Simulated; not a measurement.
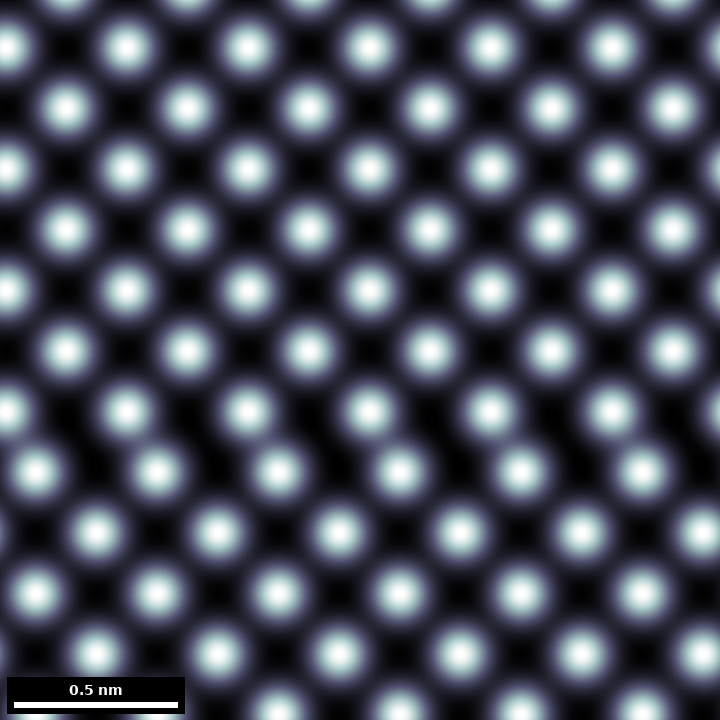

HAADF-like image of Ba (Fd-3m, No. 227) along [001]. Simulation: incoherent imaging, intensity Z^1.7 per atom, probe width 1.30 Å, thin sample. The display is stretched by a gamma of 0.8; percentages refer to the linear signal.

One planar defect was built into the perfect crystal by geometry alone, without relaxation. Host structure: the geometry relaxed with DFT, PBEsol, plane waves (420 eV) with PAW, scalar-relativistic; the starting structure was generated, so it need not be a known form of this composition.

Question: Where does the periodic pattern break, and how?

Answer: A planar fault (a stacking fault) runs horizontally about 14 Å below the top edge. The part above it is shifted along the boundary by 1/4 of the 3.71 Å repeat of the rows (0.9 Å to the right, the same as 2.8 Å to the left); both parts keep the same orientation.

Timing: the PBEsol relaxation behind this (2 atoms in its input) took 5.2 s of wall time on 2 threads (processor not recorded). The program was a development build.
